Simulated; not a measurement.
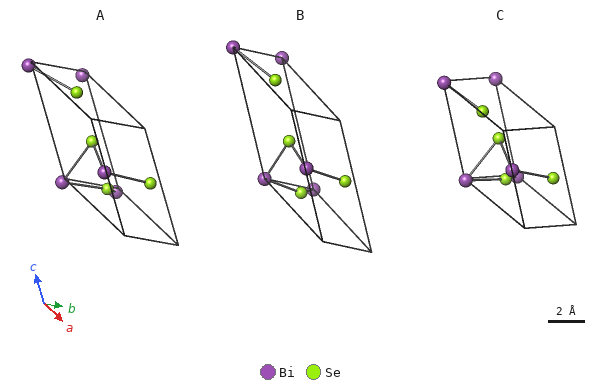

3 geometries from one relaxation of crystalline BiSe₂ (built on the SiO2-122 type type), in shuffled order. A ball-and-stick model of the cell of the calculation, seen from a free direction.

Case: shaken.

Level of theory: DFT, PBEsol, plane waves, PAW. Settings: plane-wave cutoff 420 eV; k-point mesh 4 × 4 × 4; occupations fermi dirac; smearing width 0.05 eV; no spin polarisation; cell and atoms relaxed; force threshold 0.01 eV/Å; at most 120 steps.

Question: Order the frames from highest to lowest energy.

Answer: C, A, B. They are steps 0, 11, 47, at +231 meV per atom, +25.2 meV per atom relative to the last. A Se atom moves most relative to the cell: 0.72 Å along [2 −1 2]. By element the largest moves are Se 0.72 Å, Bi 0.66 Å. The volume changes by +8.1 %, with a 5.937 → 5.884 Å (−0.9 %), b 5.743 → 5.516 Å (−3.9 %), c 5.874 → 7.928 Å (+35.0 %), α 108.6° → 117.1°, β 111.2° → 121.5°, γ 108.2° → 98.7°. Some distances before and after: Bi–Se 3.353 → 5.216 Å, Se–Se 3.185 → 4.261 Å, Se–Se 3.358 → 4.262 Å, Se–Se 3.290 → 4.188 Å. Among the angles between lasting bonds that change: Bi–Se–Bi 147.5° → 112.9°, Se–Bi–Se 66.4° → 99.7°, Se–Bi–Se 63.8° → 96.5°. The space group stays P1 (No. 1). Over 34 accepted moves (47 points after the start) the energy falls by 231 meV per atom. Largest force component: 0.93 eV/Å at the start, 0.0056 eV/Å at the end. Pressure: 0.27 GPa at the start and −0.02 GPa at the end. The line search rejected the trial steps at points 8, 12, 14, 16, 25, 26, 30, 33 and more of the run, counted from 0. The SCF was repeated 3 times at an unchanged geometry on a basis and grid sized afresh for the cell, which shifted the energy by 7.2 meV per atom at most. The run took 14 min on 2 threads of Intel(R) Xeon(R) Processor @ 2.70GHz, on a shared host, peak memory 0.63 GiB.
